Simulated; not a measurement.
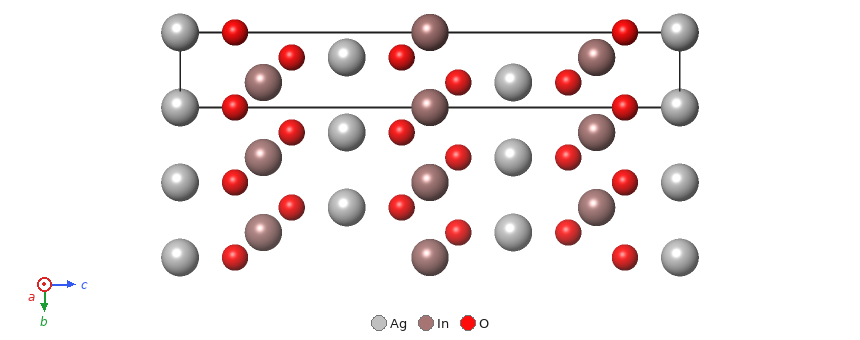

Projection along an edge of the hexagonal mesh, stacking direction c to the right. Every atom sits on one of the three columns of the mesh; call them A, B, C in the order in which they first turn up. The sequence starts with the first layer at or above the cell's origin.

System InAgO2 (space group R-3m, No. 166); source of the atomic positions: the input geometry of an electronic-structure calculation (not necessarily at equilibrium); the starting structure was generated, so it need not be a known form of this composition.

Read off the stacking sequence over one period.

Answer. Ag(A) – O(A) – In(B) – O(C) – Ag(C) – O(C) – In(A) – O(B) – Ag(B) – O(B) – In(C) – O(A) (twelve layers in 18.95 Å).

How are the O layers alone stacked?

Answer. O layers alone: ACCBBA, a sequence in which some neighbouring layers lie directly above each other.

Which positions between or in the O layers do the other atoms fill?

Answer. In: three octahedral sites; Ag: three linear sites (per hexagonal cell).

Heights of the layers:

| layer | atoms (column) | height (Å) | to next (Å) |
| --- | --- | --- | --- |
| 1 | Ag(A) | 0.00 | 2.08 |
| 2 | O(A) | 2.08 | 1.07 |
| 3 | In(B) | 3.16 | 1.07 |
| 4 | O(C) | 4.23 | 2.08 |
| 5 | Ag(C) | 6.32 | 2.08 |
| 6 | O(C) | 8.40 | 1.07 |
| 7 | In(A) | 9.48 | 1.07 |
| 8 | O(B) | 10.55 | 2.08 |
| 9 | Ag(B) | 12.64 | 2.08 |
| 10 | O(B) | 14.72 | 1.07 |
| 11 | In(C) | 15.79 | 1.07 |
| 12 | O(A) | 16.87 | 2.08 |

Run time: the PBE dynamics run behind this (4 atoms in its input) took 50 s on 4 threads of Arm Neoverse N1. The command was `dft run input.yaml --threads 4 --pin off --max-ram 3686MiB --backend cpu --events-out ev --progress --plain --runs-dir out`. The host was shared, so the time is rough. The program was a development build.
